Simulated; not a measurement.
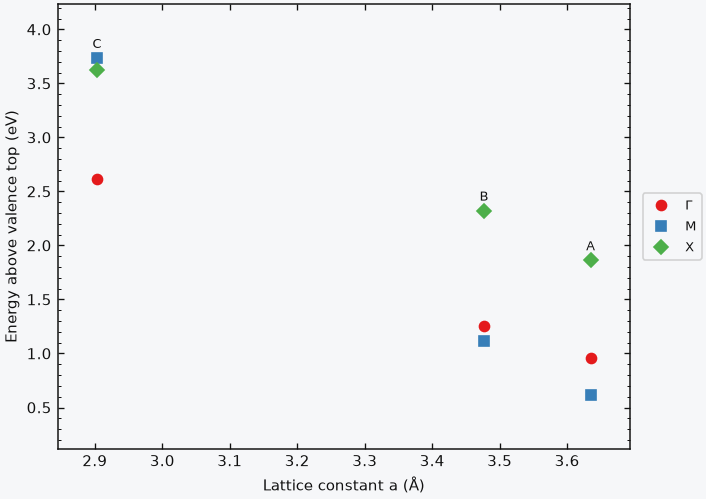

Lowest conduction level at each named k point, counted from the valence-band top at M, for three CsCl-type crystals against the lattice constant, each in a cell relaxed with r2SCAN. All by the program with LDA, without spin-orbit coupling, no moments; potentials: built-in PAW set.

### Which letter is which compound? They are CaSe, CaO and CaS.

A is CaSe; B is CaS; C is CaO.

### How does the value at Γ change from O to Se?

CaO 2.62, CaS 1.25 and CaSe 0.96 eV: it falls at each step to the heavier element.

### With the valence top at M, which of these have their lowest conduction level there too?

CaS and CaSe (direct among these points); CaO has it at Γ.

```csv
compound,a (Å),k mesh,Γ (eV),M (eV),X (eV)
CaO,2.903,8×8×8,2.62,3.74,3.63
CaS,3.477,8×8×8,1.25,1.12,2.32
CaSe,3.635,8×8×8,0.96,0.62,1.86
```

The PAW data sets were made with another functional. LDA, GGA and most meta-GGA functionals understate gaps. The usual form of CaO is rocksalt. The usual form of CaS is rocksalt. CaSe: spin-orbit coupling is left out, which matters for Se. The usual form of CaSe is rocksalt.

Run times: 3 timed runs behind this (LDA single point; inputs of 2 atoms) needed 0.66 to 1 s of wall time each, on 2 threads of various AMD EPYC and Arm Neoverse processors. The hosts were shared, so the times are rough. The program was a development build.
